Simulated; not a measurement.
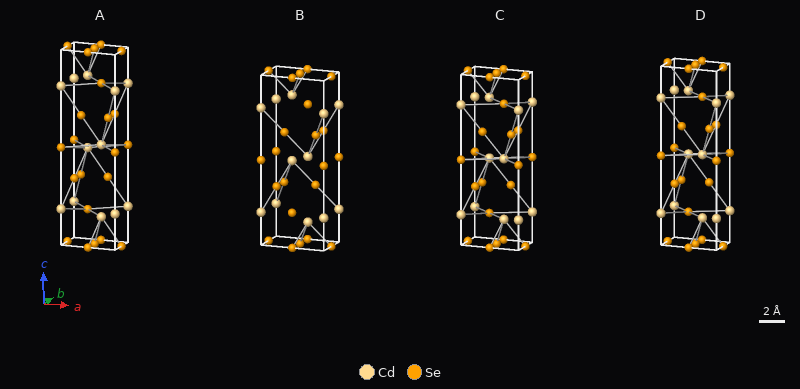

4 geometries from one relaxation of crystalline CdSe2 (a generated structure, set up in R-3m) (coarse preliminary run), in shuffled order. The picture is a ball-and-stick view of the conventional cell (3 times the calculation's cell), seen slightly off an axis. Lengths and directions refer to the drawn axes.

Level of theory: DFT PBE, scalar-relativistic, plane waves, PAW. Set-up: plane-wave cutoff 420 eV; k-point mesh 3 × 3 × 3; occupations gaussian; smearing width 0.1 eV; no spin polarisation; cell and atoms relaxed; force threshold 0.04 eV/Å; at most 70 steps.

> Order the frames from highest to lowest energy.

B, C, D, A. They are steps 0, 2, 3, 7, at +0.496 eV per cell of the calculation, +0.185 eV per cell of the calculation, +95.4 meV per cell of the calculation relative to the last. The largest moves relative to the cell, 0.13 Å, are those of Cd atoms. Se stays in place. Cell: a = b 6.770 → 5.821 Å (−14.0 %), c 14.005 → 16.088 Å (+14.9 %). Volume −15.1 %. Near-neighbour distances that change, for instance: Cd–Se 3.926 → 3.373 Å, Se–Se 3.385 → 2.910 Å, Cd–Se 2.771 → 2.919 Å. Bond angles that change, for instance: Se–Cd–Se 75.3° → 59.8°. The space group stays R-3m (No. 166). After 6 accepted moves (7 points after the start) the energy has fallen by 0.496 eV per cell of the calculation. Largest force component: 0.00055 eV/Å at the start, 0.03 eV/Å at the end. The pressure goes from −1.60 to −0.06 GPa. At 1 point the geometry stayed and the basis and grid were re-selected for the new cell (energy shift of 1.3 meV per cell of the calculation at most each time).

The PBE cell relaxation behind this (6 atoms in its input) took 2.2 min (wall time) on one thread of Intel Xeon at 2.5 GHz (Skylake/Cascade Lake), with a peak memory of 0.5 GiB. Launch command: `dft run input.yaml --threads 1 --pin off --max-ram 2560MiB --backend cpu --events-out ev --progress --plain --runs-dir out`. The host was shared, and the program was a development build.
